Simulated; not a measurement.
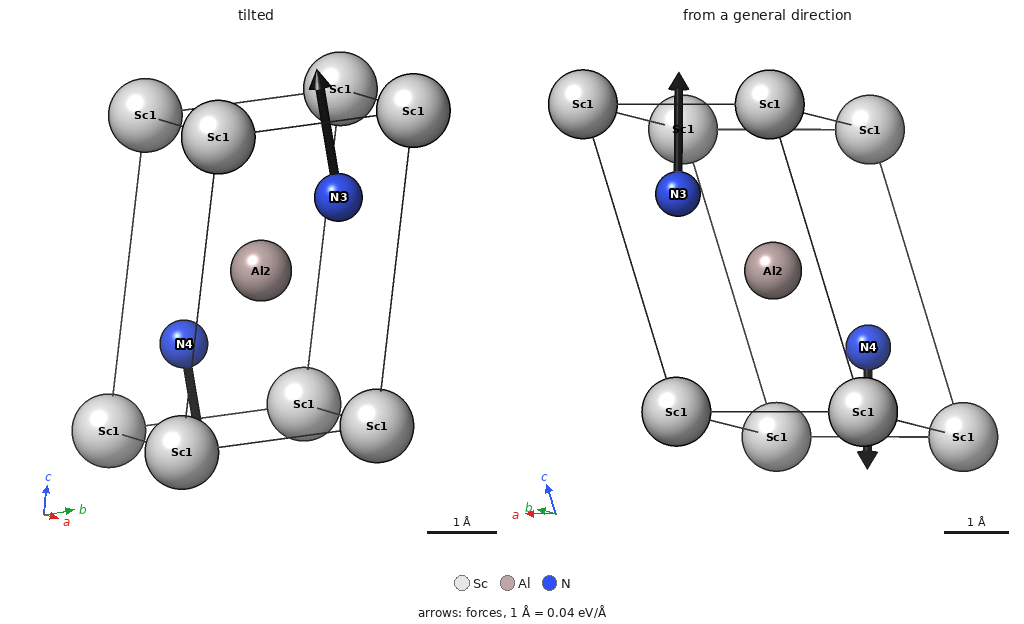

Figure: spheres-only view slightly off an axis and from a general direction. The parallelepiped is the cell (the run's own, in a reduced setting). The arrows are the computed forces on the atoms.

System: ScAlN₂. Run with DFT, PBE, plane waves, PAW and these settings: wavefunction cutoff 420 eV, k-points about 0.25 Å⁻¹ apart, Fermi-Dirac smearing of 0.02 eV, no spin polarisation.

**Judging by the arrows, is the geometry relaxed?**

No. The atoms still feel forces of up to about 0.064 eV/Å, above a usual threshold of 0.01 to 0.03 eV/Å.

**Which atom has the biggest force on it?**

N3 and N4, about 0.064 eV/Å.

Starting structure: a structure type filled with these elements by a generator (whether the compound takes this form wasn't checked). The cell was then strained or its atoms displaced on purpose. The program was used for an electronic-structure calculation on it.

The PBE single point behind this (4 atoms in its input) needed 1.8 s (wall time) on 4 threads (processor not recorded). The program was a development build.
